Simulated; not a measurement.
## Single-point calculation of GdRh (part 1 of 2)

GdRh (slab, 6 atoms in the cell), computed with DFT PBE, scalar-relativistic, plane waves, PAW, spin-polarised.

It belongs to a series of runs on one base structure; here: cutoff: 700. Figures and captions count atoms from 1; the log counts them from 0 in places.

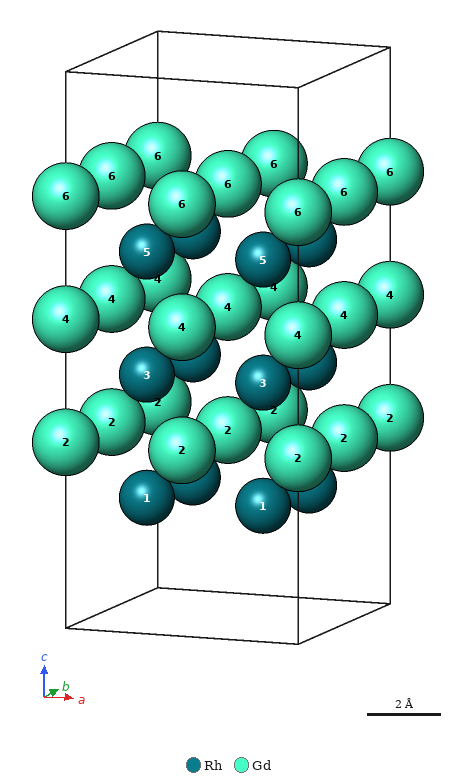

**Figure 1.** The structure as given in the input (spheres-only view of the 2 × 2 repeat of the cell, with the vacuum cut short, seen slightly off an axis; atoms are numbered from 1 in the order of the input). An atom can appear more than once, as a periodic image.

**Input file**
```yaml
crystal:
  lattice:
    - [3.4632904739, 0.0, 0.0]
    - [0.0, 3.4632904739, 0.0]
    - [0.0, 0.0, 23.6582261848]
  atoms:
    - { symbol: Rh, position: [0.5, 0.5, 0.3170144685], spin: -0.11 }
    - { symbol: Gd, position: [0.0, 0.0, 0.3902086811], spin: 7.66 }
    - { symbol: Rh, position: [0.5, 0.5, 0.4634028937], spin: -0.11 }
    - { symbol: Gd, position: [0.0, 0.0, 0.5365971063], spin: 7.66 }
    - { symbol: Rh, position: [0.5, 0.5, 0.6097913189], spin: -0.11 }
    - { symbol: Gd, position: [0.0, 0.0, 0.6829855315], spin: 7.66 }
basis:
  ecutwfc: 700
kpoints:
  mp_grid: { grid: [10, 10, 1] }
hamiltonian:
  xc: pbe
scf:
  occupations: { method: gaussian, width: 0.1 }
  lower_state_search: "off"
output:
  forces: true
  stress: true
  eigenvalues: true
  populations: true
magnetization:
  spin_polarized: true
efield:
  axis: 3
  dipole_correction: true
  ramp_width: 0.04
```

Machine: 2 threads of Intel Xeon (Sapphire Rapids), 16 GiB of memory available, shared host.

Run as:
```bash
dft run input.yaml --threads 2 --pin off --max-ram 5632MiB --backend cpu --events-out ev --progress --plain --runs-dir out
```

**Log**
```
Gd: projections on atomic orbitals take those of the free atom [Kr 4d10] 4f7 5s2 5p6 5d1 6s2, of charge +0.00 (hamiltonian.pseudopotentials.projection_atoms); the dataset's partial waves leave at most 2.5e-4 of an orbital's norm unspanned inside its sphere
Engine: dft, x86_64-unknown-linux-gnu
Pseudopotentials: kind: paw
Pseudopotential: Rh, paw, valence charge 17, recommended cutoff 420 eV (normal), Rh.paw
Pseudopotential: Gd, paw, valence charge 18, recommended cutoff 420 eV (normal), Gd.paw
Functional definition: PBE
  parameter kappa = 0.804
  parameter beta = 0.06672455060314922
  exchange = pbe_x(kappa = kappa, mu = beta*pi^2/3)
  correlation = pbe_c(beta = beta)
Crystal: 6 atoms, lattice volume = 283.766 Å³
Basis set: ecut = 700 eV, 12023 PW (Γ), exchange–correlation on 60×60×432 points (8 copies of the dense FFT grid, shifted against one another)
Bands: 77, of which v1, the nominal top of the filled ones, is band 53 counted from 1 (52 counted from 0)
Symmetry: 8 space group operations
k-points: 21 of 100
Non-local potential: Rh, projectors of the file, l = 0: 3, l = 1: 2, l = 2: 2, l = 3: 1
Non-local potential: Gd, projectors of the file, l = 0: 3, l = 1: 2, l = 2: 2, l = 3: 3
PAW form: soft (Blöchl's): semilocal exchange-correlation on the pseudo side does not see the compensation charge
PAW one-centre angular grid: Rh, 590 points (default); XC on 64 Gauss nodes
PAW one-centre angular grid: Gd, 590 points (default); XC on 64 Gauss nodes
Initial density: superposition of atomic densities (neutral atoms: chi_scale 0, normalization atom)
Starting moments: Σ|m| = 23.31 μB on 6 of 6 sites
Initial wavefunctions: pseudopotential atomic-orbital guess
Functional: x = pbe(κ = 0.804, μ = 0.2195149727645171), c = pbe(β = 0.06672455060314922)
SCF iter   1: F=—  HF=-47202.471346 eV  |F-HF|=—  |Δ(HF+E_count)|=         —  Δρ=1.61e-1 (↑1.27e-1 ↓1.61e-1)  dr2=3.59e1  dr2_m=5.26e1  M=21.753 μB ∫|m|=23.334 μB  β_m=0.30  ethr=3.10e-3  p=-0.000 e·Å  D=-1.42e-6 V/Å  ΔV_dip=0.00 eV  dr2_dipole=2.79e0  V_vac-E_F(+/−)=6.79/6.79 eV  ⟨swp⟩=7.1  Hψ=12977  notcnv=0  defer=1
efield: sawtooth ramp at fractional position 0.9800 (placed from the atoms, in the widest stretch of the axis that holds none; the zero of the levels goes with the place), width 0.0400; the density the first Hamiltonian is built on has a dipole p = -0.000 e·Å; the dipole correction subtracts the counter field D = -1.42e-6 V/Å, which shifts the + side's vacuum level by +0.00 eV against the − side's; the planar-averaged density in the ramp window peaks in size at 7.4e-6 e/Å³
preconditioner: auto → LDOS  [metal: Δε(μ)=0.019 eV  Ē_g=8.869 eV  σ=0.100 eV  W_gap=0.11  n_scr=60 (ndim 8)  ℏωp=19.1 eV  f_vac=0.482  D(μ)=4.38/eV (n_scr^D=12)]
spin=Collinear: LDOS preconditioning applied to the charge; magnetization (m = ρ↑ − ρ↓) channel mixes plain (no charge-response kernel on spin).
SCF iter   2: F=—  HF=-47203.074741 eV  |F-HF|=—  |Δ(HF+E_count)|=   6.03e-1  Δρ=1.01e-1 (↑1.01e-1 ↓8.80e-2)  dr2=1.00e1  dr2_m=2.28e1  M=20.708 μB ∫|m|=22.032 μB  β_m=0.30  ethr=3.10e-3  p=0.095 e·Å  D=6.03e-2 V/Å  ΔV_dip=-1.43 eV  dr2_dipole=4.97e-1  V_vac-E_F(+/−)=4.43/5.85 eV  ⟨swp⟩=3.1  Hψ=6702  notcnv=0  defer=333  κ⁻¹=1.0e0(r=1)
SCF iter   3: F=—  HF=-47204.778740 eV  |F-HF|=—  |Δ(HF+E_count)|=    1.70e0  Δρ=8.38e-2 (↑7.31e-2 ↓8.38e-2)  dr2=3.48e0  dr2_m=1.59e1  M=21.772 μB ∫|m|=22.773 μB  β_m=1.00  ethr=3.10e-3  p=0.082 e·Å  D=5.26e-2 V/Å  ΔV_dip=-1.24 eV  dr2_dipole=6.42e-1  V_vac-E_F(+/−)=3.79/5.04 eV  ⟨swp⟩=3.0  Hψ=4427  notcnv=1  defer=339  κ⁻¹=2.0e-1(r=2)
SCF iter   4: F=—  HF=-47202.910705 eV  |F-HF|=—  |Δ(HF+E_count)|=    1.87e0  Δρ=8.94e-3 (↑6.53e-3 ↓8.94e-3)  dr2=6.99e-1  dr2_m=7.02e-2  M=21.557 μB ∫|m|=22.357 μB  β_m=0.30  ethr=3.10e-3  p=0.115 e·Å  D=7.31e-2 V/Å  ΔV_dip=-1.73 eV  dr2_dipole=1.76e-1  V_vac-E_F(+/−)=2.92/4.65 eV  ⟨swp⟩=3.1  Hψ=6352  notcnv=0  defer=319  κ⁻¹=3.1e-2(r=3)
SCF iter   5: F=—  HF=-47204.977927 eV  |F-HF|=—  |Δ(HF+E_count)|=    2.07e0  Δρ=7.44e-3 (↑4.99e-3 ↓7.44e-3)  dr2=4.00e-1  dr2_m=3.84e-2  M=21.637 μB ∫|m|=22.331 μB  β_m=1.20  ethr=6.65e-4  p=0.105 e·Å  D=6.72e-2 V/Å  ΔV_dip=-1.59 eV  dr2_dipole=3.27e-3  V_vac-E_F(+/−)=3.05/4.64 eV  ⟨swp⟩=2.6  Hψ=4762  notcnv=0  defer=307
Mixer restart at iter 5: flushing history
spin-set hold released at iteration 5 (site moments contracting): the magnetisation degrees of freedom join the quasi-Newton model from the next iteration; the mixer history was flushed
SCF iter   6: F=—  HF=-47205.845619 eV  |F-HF|=—  |Δ(HF+E_count)|=   8.68e-1  Δρ=4.25e-3 (↑4.25e-3 ↓3.64e-3)  dr2=2.65e-1  dr2_m=2.61e-3  M=21.712 μB ∫|m|=22.192 μB  β_m=0.64  ethr=3.81e-4  p=0.099 e·Å  D=6.29e-2 V/Å  ΔV_dip=-1.49 eV  dr2_dipole=7.76e-4  V_vac-E_F(+/−)=3.10/4.59 eV  ⟨swp⟩=2.5  Hψ=3894  notcnv=0  defer=307
density mixer auto → msr1: a metal under ldos (density of states about μ 2.10 of a free-electron gas's, 60 screened modes)
SCF iter   7: F=—  HF=-47206.898332 eV  |F-HF|=—  |Δ(HF+E_count)|=    1.05e0  Δρ=5.07e-3 (↑5.07e-3 ↓4.11e-3)  dr2=7.83e-2  dr2_m=4.66e-2  M=21.816 μB ∫|m|=21.964 μB  β_m=0.80  ethr=2.52e-4  p=0.073 e·Å  D=4.67e-2 V/Å  ΔV_dip=-1.11 eV  dr2_dipole=1.19e-2  V_vac-E_F(+/−)=3.31/4.41 eV  ⟨swp⟩=3.3  Hψ=6733  notcnv=0  defer=306
SCF iter   8: F=—  HF=-47207.148501 eV  |F-HF|=—  |Δ(HF+E_count)|=   2.50e-1  Δρ=5.06e-2 (↑7.09e-3 ↓5.06e-2)  dr2=1.54e1  dr2_m=1.61e0  M=20.418 μB ∫|m|=20.862 μB  β_m=0.45  ethr=7.46e-5  p=0.055 e·Å  D=3.52e-2 V/Å  ΔV_dip=-0.83 eV  dr2_dipole=3.86e0  V_vac-E_F(+/−)=3.80/4.63 eV  ⟨swp⟩=3.1  Hψ=6289  notcnv=0  defer=302  recentre
SCF iter   9: F=—  HF=-47206.950125 eV  |F-HF|=—  |Δ(HF+E_count)|=   1.98e-1  Δρ=2.58e-3 (↑2.58e-3 ↓2.05e-3)  dr2=8.74e-2  dr2_m=8.75e-3  M=21.813 μB ∫|m|=21.979 μB  β_m=0.48  ethr=7.46e-5  p=0.068 e·Å  D=4.34e-2 V/Å  ΔV_dip=-1.03 eV  dr2_dipole=2.39e-2  V_vac-E_F(+/−)=3.39/4.42 eV  ⟨swp⟩=2.7  Hψ=6182  notcnv=1  defer=309
SCF iter  10: F=—  HF=-47206.973038 eV  |F-HF|=—  |Δ(HF+E_count)|=   2.29e-2  Δρ=2.12e-3 (↑7.24e-4 ↓2.12e-3)  dr2=6.67e-2  dr2_m=2.23e-3  M=21.808 μB ∫|m|=21.992 μB  β_m=0.42  ethr=7.46e-5  p=0.062 e·Å  D=3.96e-2 V/Å  ΔV_dip=-0.94 eV  dr2_dipole=2.68e-2  V_vac-E_F(+/−)=3.46/4.40 eV  ⟨swp⟩=2.0  Hψ=4426  notcnv=0  defer=299
SCF iter  11: F=—  HF=-47206.977228 eV  |F-HF|=—  |Δ(HF+E_count)|=   4.19e-3  Δρ=2.56e-3 (↑4.70e-4 ↓2.56e-3)  dr2=5.85e-2  dr2_m=3.83e-3  M=21.810 μB ∫|m|=22.001 μB  β_m=0.28  ethr=6.35e-5  p=0.061 e·Å  D=3.89e-2 V/Å  ΔV_dip=-0.92 eV  dr2_dipole=2.08e-2  V_vac-E_F(+/−)=3.47/4.39 eV  ⟨swp⟩=1.5  Hψ=3392  notcnv=0  defer=299
SCF iter  12: F=—  HF=-47206.976368 eV  |F-HF|=—  |Δ(HF+E_count)|=   8.60e-4  Δρ=2.33e-3 (↑3.12e-4 ↓2.33e-3)  dr2=3.67e-2  dr2_m=3.54e-3  M=21.803 μB ∫|m|=21.999 μB  β_m=0.24  ethr=5.57e-5  p=0.060 e·Å  D=3.85e-2 V/Å  ΔV_dip=-0.91 eV  dr2_dipole=1.21e-2  V_vac-E_F(+/−)=3.47/4.39 eV  ⟨swp⟩=1.0  Hψ=2958  notcnv=0  defer=299
SCF iter  13: F=—  HF=-47206.975402 eV  |F-HF|=—  |Δ(HF+E_count)|=   9.66e-4  Δρ=1.92e-3 (↑2.56e-4 ↓1.92e-3)  dr2=2.19e-2  dr2_m=2.56e-3  M=21.796 μB ∫|m|=21.994 μB  β_m=0.18  ethr=3.49e-5  p=0.060 e·Å  D=3.83e-2 V/Å  ΔV_dip=-0.91 eV  dr2_dipole=6.96e-3  V_vac-E_F(+/−)=3.48/4.39 eV  ⟨swp⟩=1.0  Hψ=2934  notcnv=0  defer=299
SCF iter  14: F=—  HF=-47206.974102 eV  |F-HF|=—  |Δ(HF+E_count)|=   1.30e-3  Δρ=5.29e-4 (↑1.43e-4 ↓5.29e-4)  dr2=1.78e-3  dr2_m=2.30e-4  M=21.779 μB ∫|m|=21.975 μB  β_m=0.43  ethr=2.08e-5  p=0.060 e·Å  D=3.81e-2 V/Å  ΔV_dip=-0.90 eV  dr2_dipole=5.23e-4  V_vac-E_F(+/−)=3.49/4.39 eV  ⟨swp⟩=2.0  Hψ=3226  notcnv=0  defer=299
SCF iter  15: F=—  HF=-47206.974586 eV  |F-HF|=—  |Δ(HF+E_count)|=   4.84e-4  Δρ=1.38e-3 (↑2.39e-4 ↓1.38e-3)  dr2=1.20e-2  dr2_m=1.29e-3  M=21.749 μB ∫|m|=21.946 μB  β_m=0.43  ethr=1.70e-6  p=0.059 e·Å  D=3.75e-2 V/Å  ΔV_dip=-0.89 eV  dr2_dipole=3.74e-3  V_vac-E_F(+/−)=3.51/4.40 eV  ⟨swp⟩=2.0  Hψ=4888  notcnv=0  defer=299
SCF iter  16: F=—  HF=-47206.974114 eV  |F-HF|=—  |Δ(HF+E_count)|=   4.72e-4  Δρ=2.58e-4 (↑5.88e-5 ↓2.58e-4)  dr2=4.71e-4  dr2_m=5.32e-5  M=21.774 μB ∫|m|=21.973 μB  β_m=0.72  ethr=1.70e-6  p=0.059 e·Å  D=3.78e-2 V/Å  ΔV_dip=-0.89 eV  dr2_dipole=1.93e-4  V_vac-E_F(+/−)=3.50/4.39 eV  ⟨swp⟩=2.0  Hψ=5073  notcnv=0  defer=299
SCF iter  17: F=—  HF=-47206.974122 eV  |F-HF|=—  |Δ(HF+E_count)|=   7.24e-6  Δρ=2.44e-5 (↑2.41e-5 ↓2.44e-5)  dr2=3.41e-6  dr2_m=1.17e-6  M=21.769 μB ∫|m|=21.970 μB  β_m=0.86  ethr=4.49e-7  p=0.059 e·Å  D=3.77e-2 V/Å  ΔV_dip=-0.89 eV  dr2_dipole=4.93e-7  V_vac-E_F(+/−)=3.50/4.39 eV  ⟨swp⟩=1.6  Hψ=3190  notcnv=0  defer=299
SCF iter  18: F=—  HF=-47206.974248 eV  |F-HF|=—  |Δ(HF+E_count)|=   1.27e-4  Δρ=4.61e-5 (↑2.39e-5 ↓4.61e-5)  dr2=1.41e-5  dr2_m=1.51e-6  M=21.767 μB ∫|m|=21.970 μB  β_m=0.86  ethr=3.25e-9  p=0.059 e·Å  D=3.78e-2 V/Å  ΔV_dip=-0.89 eV  dr2_dipole=2.87e-6  V_vac-E_F(+/−)=3.50/4.39 eV  ⟨swp⟩=3.1  Hψ=5910  notcnv=0  defer=299
SCF iter  19: F=—  HF=-47206.974248 eV  |F-HF|=—  |Δ(HF+E_count)|=   3.66e-7  Δρ=1.50e-5 (↑8.62e-6 ↓1.50e-5)  dr2=2.92e-6  dr2_m=2.22e-7  M=21.767 μB ∫|m|=21.971 μB  β_m=0.77  ethr=3.25e-9  p=0.059 e·Å  D=3.78e-2 V/Å  ΔV_dip=-0.89 eV  dr2_dipole=9.20e-7  V_vac-E_F(+/−)=3.50/4.39 eV  ⟨swp⟩=2.0  Hψ=4722  notcnv=0  defer=299
SCF iter  20: F=—  HF=-47206.974248 eV  |F-HF|=—  |Δ(HF+E_count)|=   2.64e-8  Δρ=1.21e-5 (↑7.32e-6 ↓1.21e-5)  dr2=1.83e-6  dr2_m=1.40e-7  M=21.767 μB ∫|m|=21.971 μB  β_m=0.67  ethr=2.78e-9  p=0.059 e·Å  D=3.78e-2 V/Å  ΔV_dip=-0.89 eV  dr2_dipole=8.62e-7  V_vac-E_F(+/−)=3.50/4.39 eV  ⟨swp⟩=2.1  Hψ=4260  notcnv=0  defer=299
SCF iter  21: F=-47206.974248 eV  HF=-47206.974248 eV  |F-HF|=4.87e-8  |Δ(HF+E_count)|=   5.37e-8  Δρ=2.69e-6 (↑2.69e-6 ↓2.36e-6)  dr2=4.34e-8  dr2_m=1.13e-8  M=21.767 μB ∫|m|=21.972 μB  ethr=9.52e-11  p=0.059 e·Å  D=3.78e-2 V/Å  ΔV_dip=-0.89 eV  dr2_dipole=8.69e-9  V_vac-E_F(+/−)=3.50/4.39 eV  ⟨swp⟩=14.3  Hψ=19081  notcnv=0
SCF 1 converged in 21 iterations: F = -47206.974248 eV  dr2 = 4.34e-8
  greatest PAW one-centre occupation: 1.000 electrons in one spin orbital (limit 2), on the Gd atom at site 5 (counted from 0), in its partial waves of l = 0
```

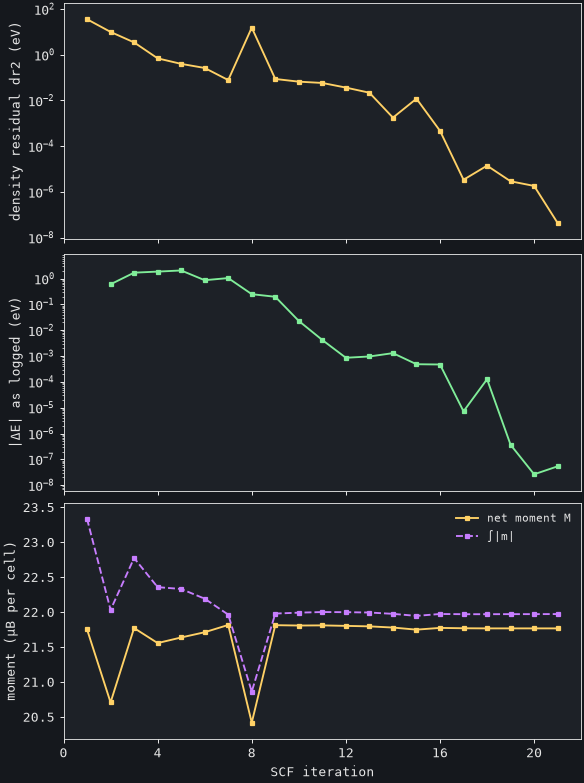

**Figure 2.** Convergence of the self-consistent field: density residual dr2, size of the energy change and magnetic moment against the SCF iteration. The residual falls unevenly and jumps up by a factor of two or more 3 times on the way down. The net moment starts and ends at 21.8 μB per cell.

Timing: the PBE single point behind this (6 atoms in its input) took 2 min (wall time) on 2 threads of Intel Xeon Platinum 8488C (Sapphire Rapids). The machine was shared, and the program was a development build.
